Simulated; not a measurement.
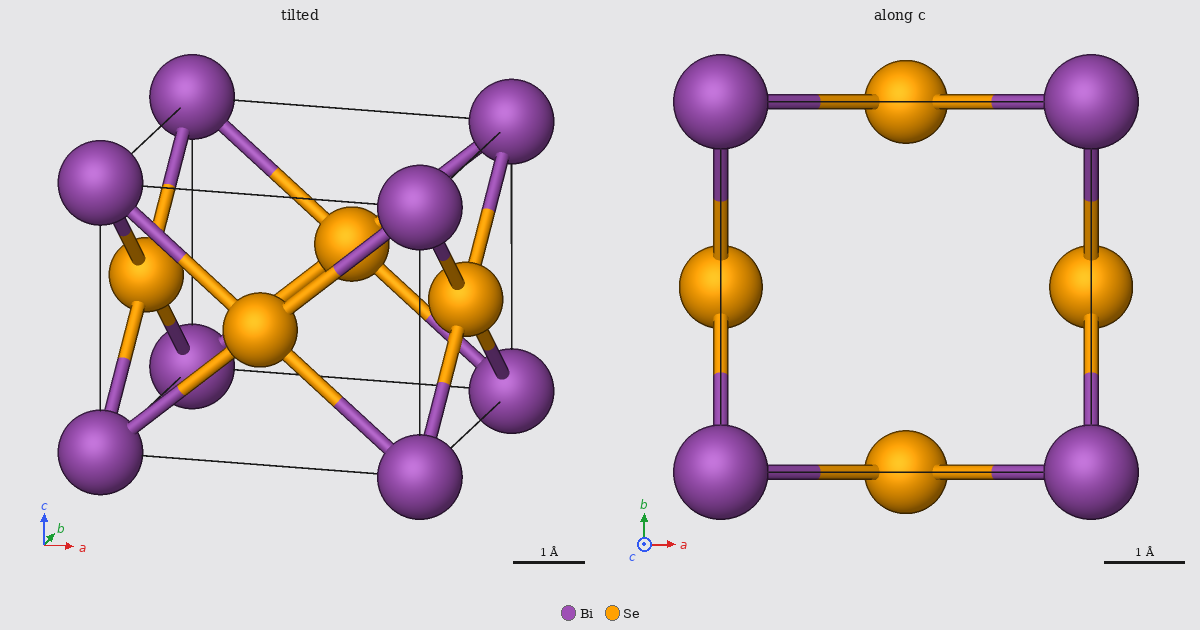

Ball-and-stick model, viewed slightly off an axis and along the c axis. The frame is the conventional unit cell; atoms at its boundary are shown with their periodic copies. Cell: a = 4.68 Å, b = 4.68 Å, c = 3.94 Å, α = 90.00°, β = 90.00°, γ = 90.00°.

The model was built from a random cell made by a generator, so it need not be a real form of the compound. Earlier steps of the study may have refined or changed the cell and positions. The program was used for an electronic-structure calculation on it.

> What is this?

The formula is BiSe2. Its lattice is primitive tetragonal, its space group P4/mmm (No. 123). The cell has 3 atoms, namely 1 Bi, 2 Se. Bi is coordinated by eight Se in a distorted cubic arrangement at about 3.1 Å. Se bonds to four Bi in a distorted square planar arrangement at about 3.1 Å. The bonds build a three-dimensional framework.

Setup: DFT PBE, scalar-relativistic, plane waves, PAW; 420 eV cutoff, a 10×10×12 k-point grid, Gaussian smearing of 0.1 eV, no spin polarisation.

> What is the band gap, if any?

No gap: in this calculation bands cross the Fermi level.

> What does a Bader analysis give?

Bi +1.02 e; Se -0.51 e.

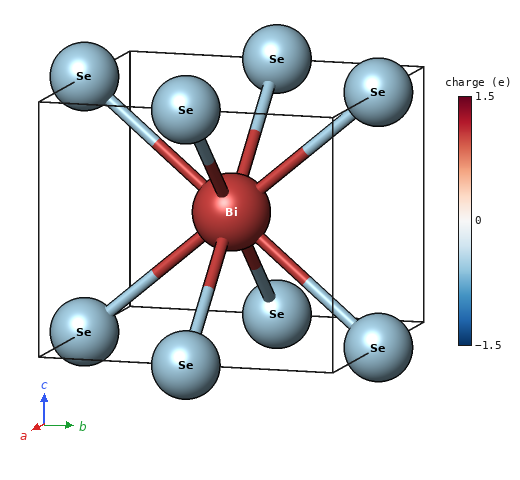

The atoms coloured by those charges. The run's cell of 3 atoms is drawn, so axes and origin can differ from the first picture.

> Is the structure in equilibrium?

Yes. All forces vanish to within 0.01 eV/Å. The pressure is 0.0 GPa, close to zero.

The PBE single point behind this (3 atoms in its input) took 62 s of wall time on one thread of Intel Xeon at 2.7 GHz, with a peak memory of 0.67 GiB. The command was `dft run input.yaml --threads 1 --pin off --max-ram 2560MiB --backend cpu --events-out ev --progress --plain --runs-dir out`. The host was shared, so the time is rough. The program was a development build.
